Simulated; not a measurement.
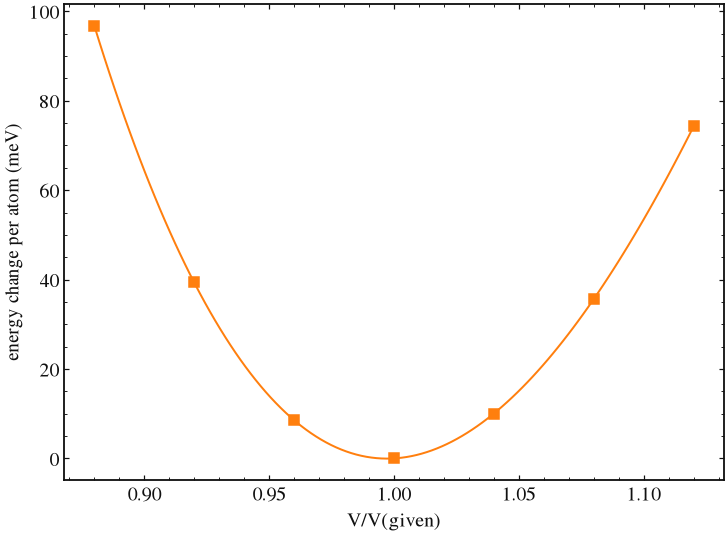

The plot gives the computed energy change per atom against V/V(given).

Method: plane-wave DFT, scalar-relativistic PAW made under PBE with cores redone for the functional, no dispersion; the given relaxed cell is scaled uniformly, energy at zero smearing counts from the unscaled cell, pressure at the given Fermi-Dirac smearing is positive in compression. Level: PBE, no spin polarisation.

Question: For which of these solids was it computed?
A. Si, P6_3/mmc (No. 194), 14.4 Å³/atom
B. Ti, Fm-3m (No. 225), 17.4 Å³/atom
C. K, P6_3/mmc (No. 194), 74.1 Å³/atom

Answer: B, Ti: energy change per atom from 0.00 meV to 96.74 meV, V0 17.38 Å³/atom, B0 108 GPa. The others give: Si, energy change per atom from 0.00 meV to 65.94 meV, V0 14.35 Å³/atom, B0 85.2 GPa; K, energy change per atom from 0.00 meV to 14.16 meV, V0 73.98 Å³/atom, B0 3.56 GPa.

Timing: 21 timed runs behind this (PBE equation of state) needed 5.3 to 17 s of wall time each (median 7 s), on one thread (processor not recorded). The program was a development build.
